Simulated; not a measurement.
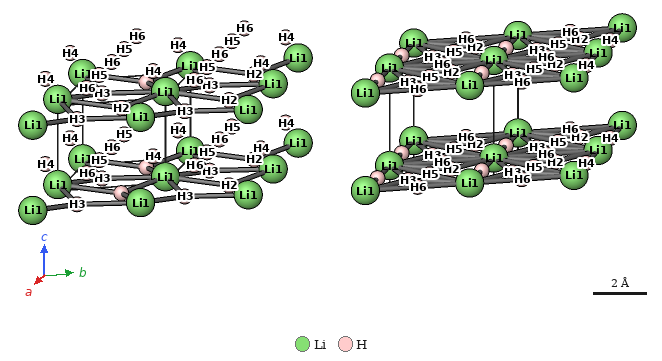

Two geometries of crystalline LiH5 (a generated structure, set up in P6mm) (coarse preliminary run), drawn at one scale. One is the start of a relaxation, the other its converged end. Style: ball-and-stick. Shown: the cell of the calculation, repeated 2 × 2 × 2 with one cell outlined, slightly off an axis.

The calculation used an electronic-structure code, DFT PBE, scalar-relativistic, plane waves, PAW. (plane-wave cutoff 420 eV; k-point mesh 6 × 6 × 6; occupations gaussian; smearing width 0.1 eV; no spin polarisation; cell and atoms relaxed; force threshold 0.04 eV/Å; at most 70 steps)

Which of the two is the end point?

Answer. The right one is the relaxed one. After 19 accepted moves (21 points after the start) the energy has fallen by 4.202 eV per cell of the calculation. The largest force component goes from 0.3 to 0.033 eV/Å. The pressure goes from −13.83 to 0.15 GPa. The line search rejected the trial step at point 18 of the run, counted from 0. The SCF was repeated once at an unchanged geometry on a basis and grid sized afresh for the cell, which shifted the energy by 11.2 meV per cell of the calculation at most. The largest moves relative to the cell, 0.89 Å, are those of H2 and H3. H2 goes along +c. Largest moves by element: H 0.89 Å, Li 0.67 Å. The drawn cell changes as follows: a = b 4.258 → 4.122 Å (−3.2 %), c 3.312 → 3.790 Å (+14.5 %); the volume changes by +7.2 %. Some distances before and after: Li1–H4 2.494 → 2.061 Å, Li1–H2 2.466 → 2.380 Å. The space group, which depends on the tolerance, stays P6mm (No. 183).

Time and hardware: the PBE cell relaxation behind this (6 atoms in its input) needed 22 s of wall time on one thread of Intel Xeon 6975P-C (Granite Rapids), with a peak memory of 0.37 GiB. The command was `dft run input.yaml --threads 1 --pin off --max-ram 2048MiB --backend cpu --events-out ev --progress --plain --runs-dir out`. The host was shared with other jobs. The program was a development build.
